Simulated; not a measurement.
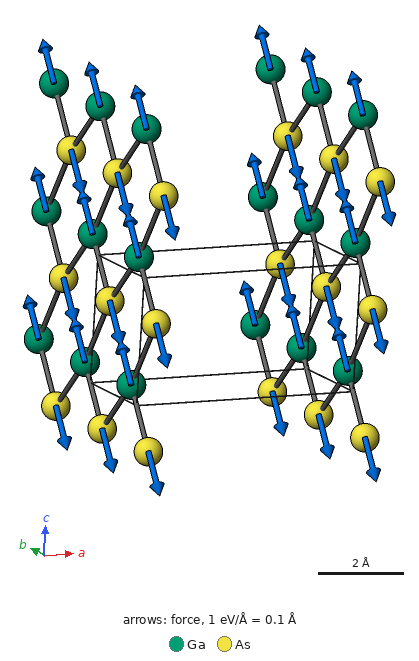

Starting geometry of a crystal of GaAs (a generated structure, set up in Amm2) with the computed forces as blue arrows. The picture is a ball-and-stick view of the cell of the calculation, repeated 1 × 2 × 2 with one cell outlined, seen slightly off an axis.

The run lets cell and atoms move.

All numbers below come from Kohn-Sham DFT of a periodic cell, PBE, built-in PAW.

Input
```yaml
crystal:
  lattice:
    - [5.45632772, 0.0, 0.0]
    - [0.0, 2.45425787, 2.07716247]
    - [0.0, -2.45425787, 2.07716247]
  atoms:
    - { symbol: Ga, position: [0.0, 0.13800646, 0.13800646] }
    - { symbol: As, position: [0.0, 0.69429999, 0.69429999] }
hamiltonian:
  xc: pbe
  pseudopotentials: { kind: paw }
kpoints:
  mp_grid: { grid: [5, 8, 8] }
scf:
  occupations: { method: fermi_dirac, width: 0.05 }
output:
  forces: true
  stress: true
  eigenvalues: true
relax:
  f_tol: 0.01
  max_steps: 40
  cell: { stress_tol: 0.05 }
```

Run as
```bash
dft run input.yaml --threads 2 --pin off --max-ram 5632MiB --backend cpu --events-out ev --progress --plain --runs-dir out
```

What follows when this structure is relaxed?

Answer. It isn't relaxed: the largest force vector, on Ga atoms, is 12.37 eV/Å. The atoms end up moving mostly along the starting forces (cosine between the two patterns 1.00). The largest moves relative to the cell, 0.16 Å, are those of Ga and As atoms. Largest moves by element: Ga 0.16 Å, As 0.16 Å. The drawn cell changes as follows: a 5.456 → 2.579 Å (−52.7 %), b = c 3.215 → 3.947 Å (+22.8 %), α 99.5° → 91.0°; the volume changes by −27.8 %. Some distances before and after: Ga–Ga 5.456 → 2.579 Å, As–As 5.456 → 2.579 Å, As–Ga 1.843 → 2.767 Å, As–As 3.215 → 3.947 Å. Among the angles between lasting bonds that change: As–Ga–As 169.1° → 180.0°, Ga–As–Ga 169.1° → 180.0°, As–Ga–As 95.4° → 90.0°. The space group (tolerance 0.01 Å) goes from Amm2 (No. 38) to Cmmm (No. 65). After 27 accepted moves (29 points after the start) the energy has fallen by 1993 meV per atom. The largest force component goes from 12 to under 0.0001 eV/Å. Pressure: 38.10 GPa at the start and 0.00 GPa at the end. At 2 points the geometry stayed and the basis and grid were re-selected for the new cell (energy shift of 46.5 meV per atom at most each time).

Run time: a run of the PBE cell relaxation behind this (2 atoms in its input) took 2.7 min on 2 threads of Intel Xeon at 2.7 GHz, with a peak memory of 0.45 GiB. The host was shared, so the time is rough. The program was a development build.
